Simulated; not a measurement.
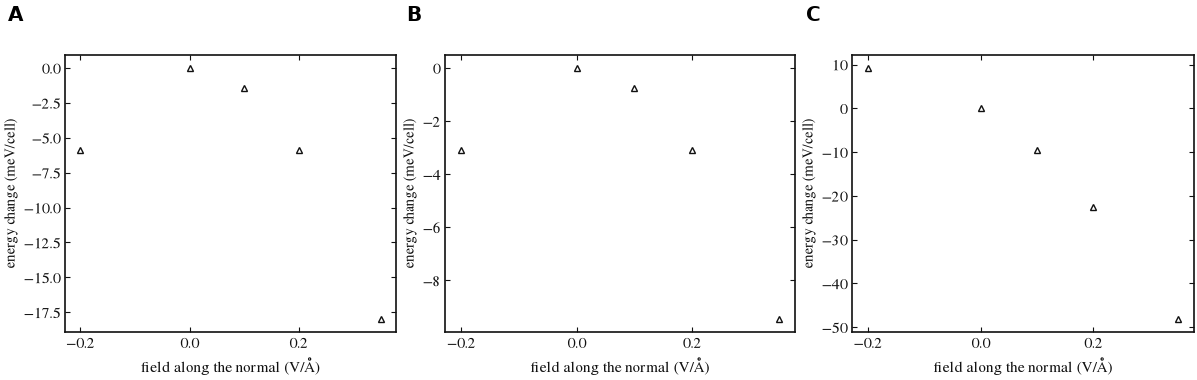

Each panel shows the energy change against field along the normal for one of these solids: CdTe, P3m1 (No. 156); HfO₂, P-6m2 (No. 187); Ti₂C, P-3m1 (No. 164).

Computed with an electronic-structure code: a free-standing sheet in an external electric field along +c, atoms held, the sheet is isolated along c, plane waves with PAW datasets, Γ-centred k mesh. Level: PBE with D3(BJ), no spin polarisation.

Question: Match the panels to the solids.

Answer: A is Ti₂C (energy change from −17.98 meV/cell to 0.00 meV/cell); B is HfO₂ (energy change from −9.45 meV/cell to 0.00 meV/cell); C is CdTe (energy change from −48.13 meV/cell to 9.21 meV/cell).

For CdTe, limits of the calculation: xc potential rough in thin density.

For HfO₂, limits of the calculation: xc potential rough in thin density.

For Ti₂C, limits of the calculation: xc potential rough in thin density.

Cost: 12 timed runs behind this (PBE+D3(BJ) single point; inputs of 2 to 3 atoms) needed 24 to 54 s of wall time each (median 36 s), on one thread of AMD EPYC 7571 or Intel Xeon Platinum 8259CL (Skylake/Cascade Lake). The hosts were shared, and the program was a development build.
